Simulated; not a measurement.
## Electronic structure of TiAs in real space

Input

```
crystal:
  lattice:
    - [3.226759136, 0.0, 0.0]
    - [0.0, 3.226759136, 0.0]
    - [0.0, 0.0, 3.226759136]
  atoms:
    - { symbol: Ti, position: [0.0, 0.0, 0.0] }
    - { symbol: As, position: [0.5, 0.5, 0.5] }
kpoints:
  mp_grid: { grid: [12, 12, 12] }
scf:
  occupations: { method: fermi_dirac, width: 0.03 }
hamiltonian:
  xc: pbe
  pseudopotentials: { kind: paw }
output:
  forces: true
  stress: true
  eigenvalues: true
  efg: { contact_densities: true }
  write_density: true
  write_potential: true
  elf: true
  volumetric_format: npy
```

Launched as:

```sh
dft run input.yaml --threads 1 --pin off --max-ram 2048MiB --backend cpu --events-out ev --progress --plain --runs-dir out
```

Below, planes, directions and counts refer to the conventional cell (a = 3.23 Å, b = 3.23 Å, c = 3.23 Å, α = 90.00°, β = 90.00°, γ = 90.00°).

Space group Pm-3m; computed pressure about −3 GPa in this cell; computed without spin polarisation.

These are results of DFT, PBE, PAW with the program's default frozen-core files, scalar-relativistic, not measurements.

In a PAW calculation such maps are meaningful between the atoms, not at the nuclei.

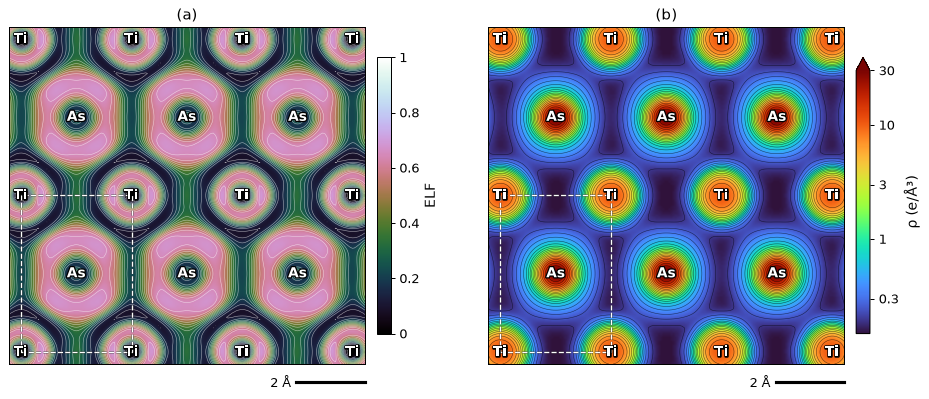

Figure 1. (a) ELF; (b) valence pseudo-density on the (011) plane of the conventional cell.

Describe what can be read from this map.

Atoms in the plane: Ti and As. Ti–As (2.79 Å): ρ at the midpoint is about 0.25 e/Å³; the ELF is about 0.40 at the midpoint. Between the atoms the lowest density in this plane is 0.15 e/Å³. The features right at Ti lie inside the PAW spheres, where the map follows smoothed inner orbitals and isn't to be read closely.

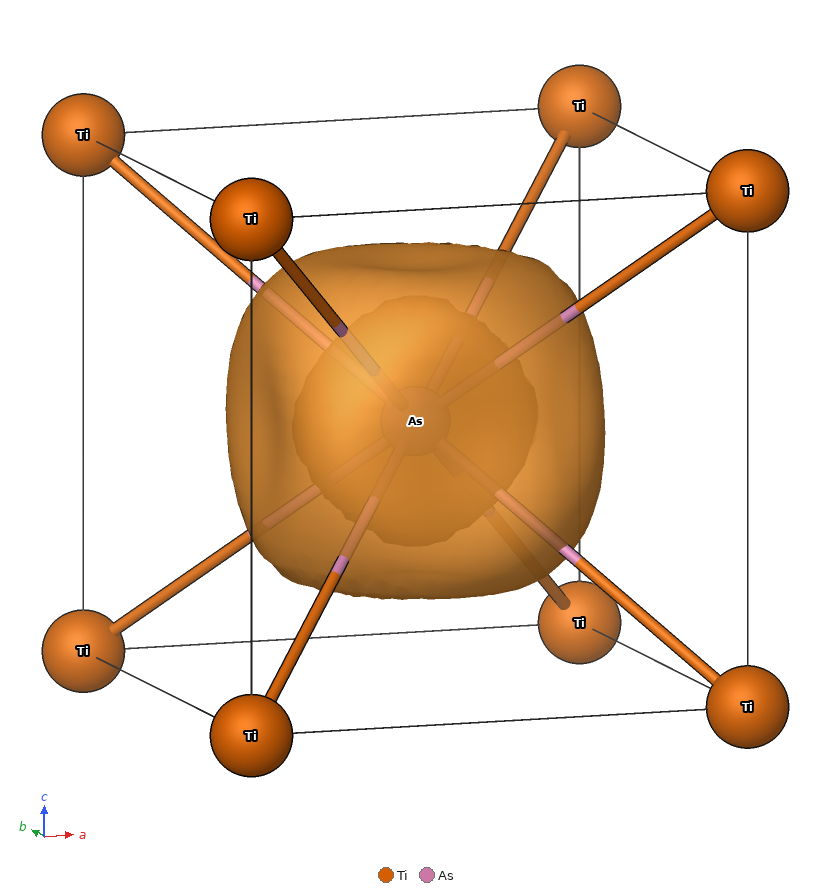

Figure 2. Isosurface of the electron localisation function at 0.6 (orange), seen slightly off an axis. Core shells and regions of very low density are left out. Sticks mark near contacts.

Identify the bonds, lone pairs and shells in this picture.

The ELF exceeds this value in one region wrapped around As (its valence shell), counted in one cell of 2 atoms. Any copies at cell faces, edges or corners count once.

Does the calculation give a band gap?

It has no gap at the Fermi level in this calculation.

Timing: the run behind this (2 atoms in its input) needed 9.3 s of wall time on one thread of Arm Neoverse N1. The host was shared, so the time is rough. The program was a development build.
